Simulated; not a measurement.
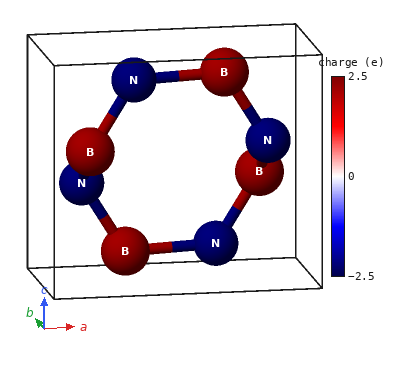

View slightly off an axis, drawn as a ball-and-stick model. The lines enclose the simulation cell; boundary atoms appear with their images. The atoms of this BN cell are coloured by their Bader charge.

Electronic-structure method: DFT PBE, scalar-relativistic, plane waves, PAW. Parameters: a 420 eV plane-wave basis, a 6×10×6 grid in reciprocal space, Gaussian smearing of 0.02 eV, no spin polarisation.

Describe the charge distribution among the elements.

Most positive: B; most negative: N. Charges: about B +2.2 e; N -2.2 e.

Its origin is a structure type filled with these elements by a generator (whether the compound takes this form wasn't checked). Earlier steps of the study may have refined or changed the cell and positions. It was run through an electronic-structure code as a DFT input.

The PBE single point behind this (8 atoms in its input) took 1.9 min on one thread of Arm Neoverse V1, with a peak memory of 0.46 GiB. The host was shared, and the program was a development build.
